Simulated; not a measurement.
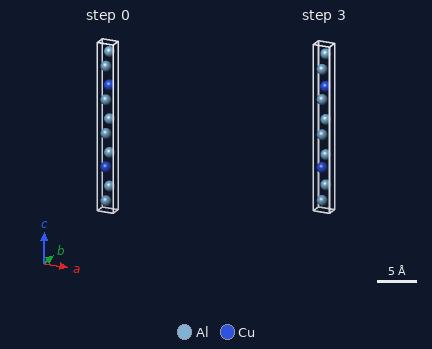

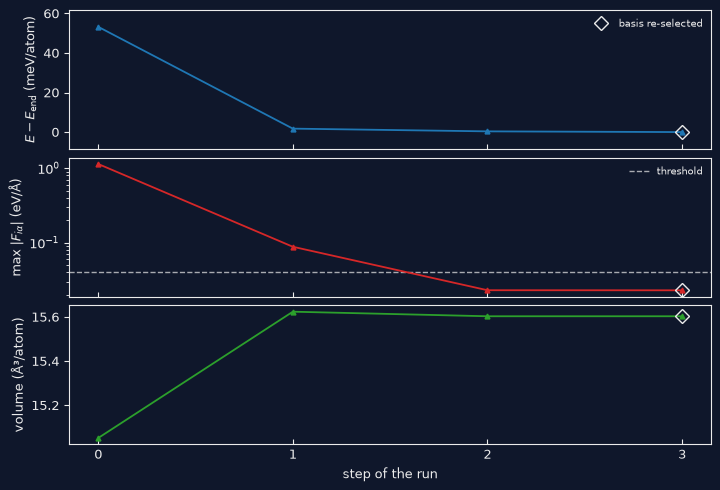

First and last geometry of a relaxation of solid Al$_{4}$Cu (a generated structure, set up in P6_3/mmc) (coarse preliminary run), with the history of the run. A spheres-only model of the cell of the calculation, seen slightly off an axis.

Level of theory: DFT PBE, scalar-relativistic, plane waves, PAW. Settings: plane-wave cutoff 420 eV; k-point mesh 6 × 6 × 1; occupations gaussian; smearing width 0.1 eV; no spin polarisation; cell and atoms relaxed; force threshold 0.04 eV/Å; at most 70 steps.

What do the curves and the structures tell?

Answer. It converged. The energy falls by 53.2 meV per atom in 2 accepted moves (3 points after the start). The largest force component goes from 1.1 to 0.023 eV/Å. Pressure: 3.28 GPa at the start and 0.17 GPa at the end. At 1 point the geometry stayed and the basis and grid were re-selected for the new cell (energy shift of 0.4 meV per atom at most each time). The largest moves relative to the cell, 0.20 Å, are those of Al atoms. Cu stays in place. Cell: a = b 2.797 → 2.865 Å (+2.4 %), c 22.215 → 21.949 Å (−1.2 %). Volume +3.7 %. Near-neighbour distances that change, for instance: Al–Cu 2.746 → 2.591 Å, Al–Al 2.746 → 2.867 Å, Al–Al 2.746 → 2.836 Å, Cu–Cu 2.797 → 2.865 Å. The space group stays P6_3/mmc (No. 194). The run took 26 s on 1 thread of Intel(R) Xeon(R) Processor @ 2.70GHz (shared host), peak memory 0.43 GiB.

Limits of the set-up: the k-point mesh may be coarse for a cell with partly filled bands.
